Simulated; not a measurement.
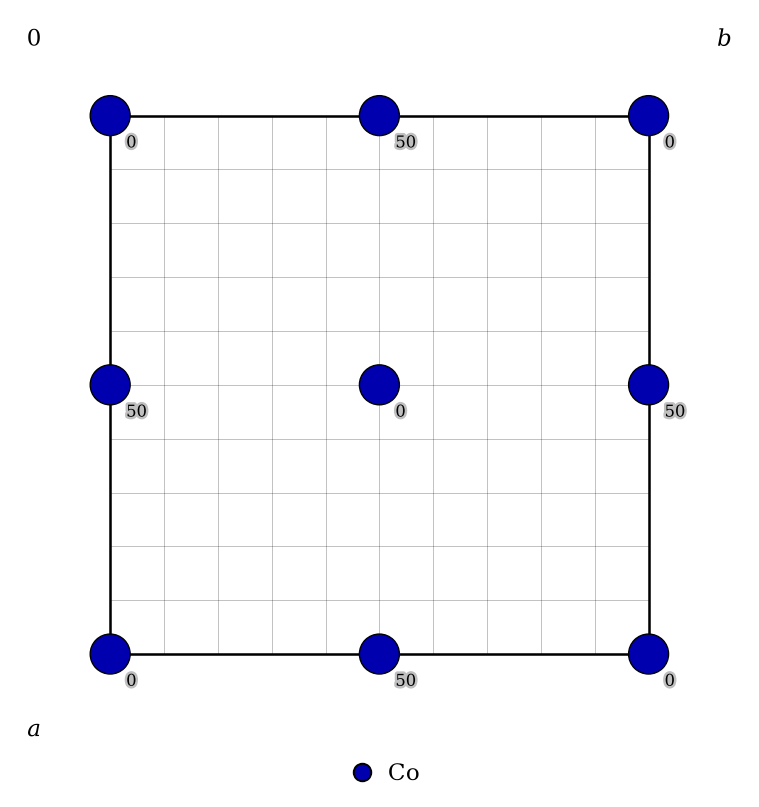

Plan of a unit cell projected along c (a down the page, b across); the numbers are heights in hundredths of c, and atoms on the cell's edges are repeated. The grid marks tenths of a and b. Source: the input geometry of an electronic-structure calculation (not necessarily at equilibrium); the starting structure was generated, so it need not be a known form of this composition. The drawing is computed from the coordinates (standard cell, symmetry found to 0.002 Å).

a = 3.470 Å, b = 3.470 Å, c = 3.470 Å, α = 90.00°, β = 90.00°, γ = 90.00°.

**What does the cell contain?**

4 Co: Co, Z = 4.

**Which space group?**

Fm-3m, No. 225, face-centred cubic.

**Give the fractional coordinates of all atoms, to two places.**

```json
{"atom": "Co", "x": "0.00", "y": "0.00", "z": "0.00"}
{"atom": "Co", "x": "0.00", "y": "0.50", "z": "0.50"}
{"atom": "Co", "x": "0.50", "y": "0.00", "z": "0.50"}
{"atom": "Co", "x": "0.50", "y": "0.50", "z": "0.00"}
```

Cost: the run behind this took 7 s of wall time on 2 threads (processor not recorded). The program was a development build.
